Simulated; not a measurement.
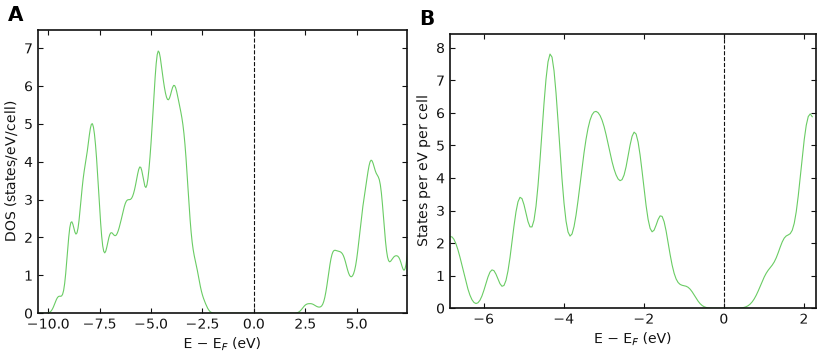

Two computed total densities of states (energies from the Fermi level, put mid-gap where there is a gap; curves built from the levels of the k mesh are broadened by Gaussians of 0.3 to 0.4 eV).

Question: Match each plot to its system.
1. Ga₄As₃P, space group Pmm2, 8 atoms in the cell; HSE06, the program
2. Al₃GaN₄, space group R3m (No. 160), 8 atoms in the cell; PBE0, the program

Answer: A is 2 (Al₃GaN₄: gap 4.9 eV, 8 atoms in the cell); B is 1 (Ga₄As₃P: gap 1.7 eV, 8 atoms in the cell).

Timing: of two timed runs behind this (inputs of 8 atoms), the shorter needed 2.7 min of wall time and the longer 2.8 min, on 4 threads of Arm Neoverse V2. The hosts were shared, so the times are rough. The program was a development build.
